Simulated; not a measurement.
System: InSe (a slab or sheet, periodic in two directions).

Starting cell:
```yaml
crystal:
  lattice:
    - [4.02700, 0.00000, 0.00000]
    - [-2.01350, 3.48750, 0.00000]
    - [0.00000, 0.00000, 34.00000]
  atoms:
    - { symbol: In, position: [0.00000, 0.00000, 0.54111] }
    - { symbol: In, position: [0.00000, 0.00000, 0.45889] }
    - { symbol: Se, position: [0.33333, 0.66667, 0.57921] }
    - { symbol: Se, position: [0.33333, 0.66667, 0.42079] }
```

Computed with an electronic-structure code: a free-standing sheet under strain in its plane, atoms relaxed at each strain, energy counts from the given unstrained cell, the sheet is isolated along c, plane waves with PAW datasets, Γ-centred k mesh. Level: PBE with D3(BJ), no spin polarisation.

wave cutoff 420 eV; k mesh 12×12×1; occupations Gaussian; smearing width 0.02 eV; boundary isolated; strain kind along x.

What does the calculation give for the energy change against strain? The strain takes the values −2, 0, 2, 5 %.

The energy rises on both sides of the starting structure, which is therefore the lowest of these points. The energy change is 9.42 meV/cell at strain −2 % and 52.54 meV/cell at 5 %; the lowest computed point is at strain 0 % (0.00 meV/cell).

```tsv
strain (%)	energy change (meV/cell)
-2	9.42
0	0.00
2	8.98
5	52.54
```

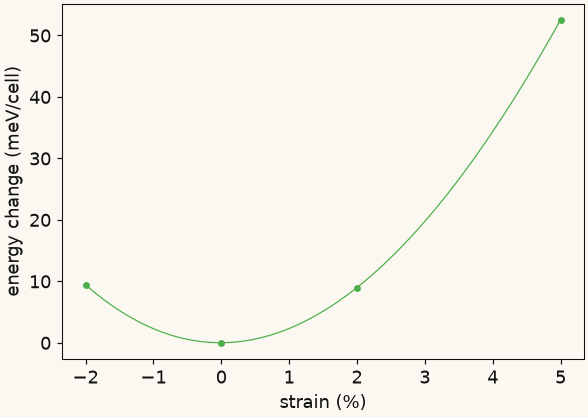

Limits of the calculation: xc potential rough in thin density.

Wall-clock times with 4 atoms in the input: PBE+D3(BJ) cell relaxation, 35 s on 2 threads of Intel Xeon Platinum 8488C (Sapphire Rapids); PBE+D3(BJ) relaxation (3 runs), 4.3 to 5.6 min each on 2 threads of Intel Xeon at 2.5 GHz (Skylake/Cascade Lake). This isn't a like-for-like benchmark. The hosts were shared, so the times are rough. The program was a development build.
